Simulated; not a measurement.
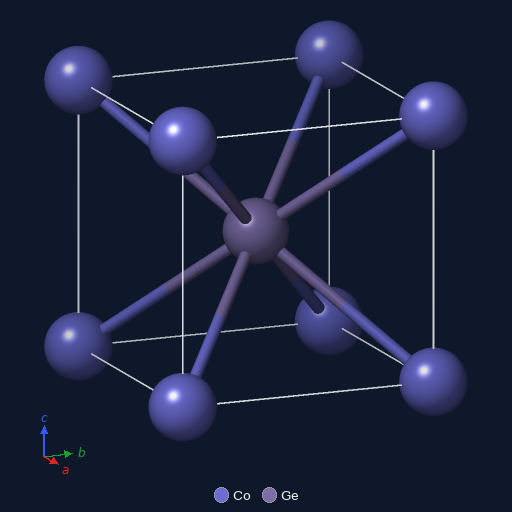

System: CoGe, space group P4/mmm (No. 123) (cell built by us, not taken from a database). The picture shows the cell.

The given structure:
```yaml
crystal:
  lattice:
    - [2.86169, 0.00000, 0.00000]
    - [0.00000, 2.86169, 0.00000]
    - [0.00000, 0.00000, 2.89191]
  atoms:
    - { symbol: Co, position: [0.00000, 0.00000, 0.00000] }
    - { symbol: Ge, position: [0.50000, 0.50000, 0.50000] }
```

One of the inputs:
```
crystal:
  lattice:
    - [2.8616935883, 0.0, 0.0]
    - [0.0, 2.8616935883, 0.0]
    - [0.0, 0.0, 2.891910747]
  atoms:
    - { symbol: Co, position: [0.0, 0.0, 0.0], spin: 3.5 }
    - { symbol: Ge, position: [0.5, 0.5, 0.5] }
basis:
  ecutwfc: 420
kpoints:
  mp_grid: { grid: [14, 14, 14] }
hamiltonian:
  xc: pbesol
scf:
  occupations: { method: gaussian, width: 0.1 }
  lower_state_search: "off"
output:
  forces: true
  stress: true
  eigenvalues: true
  populations: true
  write_density: true
  write_potential: true
  elf: true
  volumetric_format: npy
magnetization:
  spin_polarized: true
relax:
  adjacent_minimum: "off"
  f_tol: 0.01
  max_steps: 60
  cell: { stress_tol: 0.05 }
```

Command:
```bash
dft run input.yaml --threads 1 --pin off --max-ram 2560MiB --backend cpu --events-out ev --progress --plain --runs-dir out
```

Calculation: several magnetic starts of one crystal ranked with cell and atoms relaxed in each order, signs over the magnetic atoms (u up, d down), a propagation vector with a half doubling the cell with reversed moments; plane-wave DFT of a periodic cell. Level: PBEsol.

| setting | value |
| --- | --- |
| cell charge | 0 e |
| exact exchange fraction | 0 |
| potentials | PAW default |
| wave cutoff | 420 eV |
| k mesh | 14x14x14 |
| k shift | none |
| occupation rule | Gaussian |
| occupation width | 0.1 eV |

The k mesh is that of the cell as given; doubled cells use half as many points along the doubled vectors; key: 1 = non-magnetic; 2 = parallel large; 3 = antiferromagnetic doubled q=(0 0 1/2).

What does the calculation give for the energy above the lowest of each magnetic start?

Among these starts the lowest is no. 2; the next, no. 3, is 13.7 meV/atom higher.

```tsv
magnetic start	energy above the lowest (meV/atom)	largest site moment (μB)	final order
no. 1	18.6	0.000	non-magnetic
no. 2	0.0	0.722	ferromagnetic
no. 3	13.7	0.487	antiferromagnetic
```

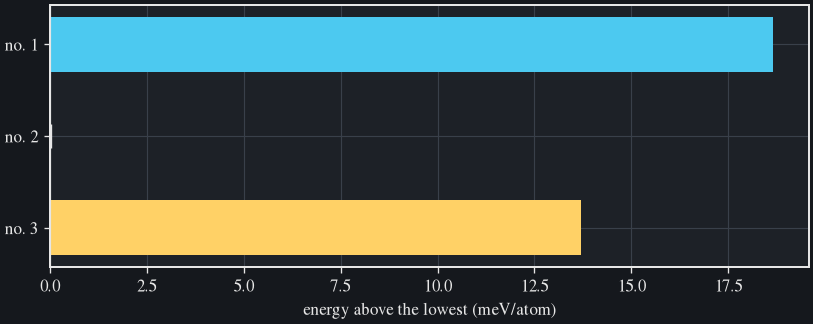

Time and hardware: 3 timed runs behind this (PBEsol cell relaxation; inputs of 2 to 4 atoms) took 36 s to 4.9 min of wall time each, on one thread of AMD EPYC (Zen 3). The hosts were shared, and the program was a development build.
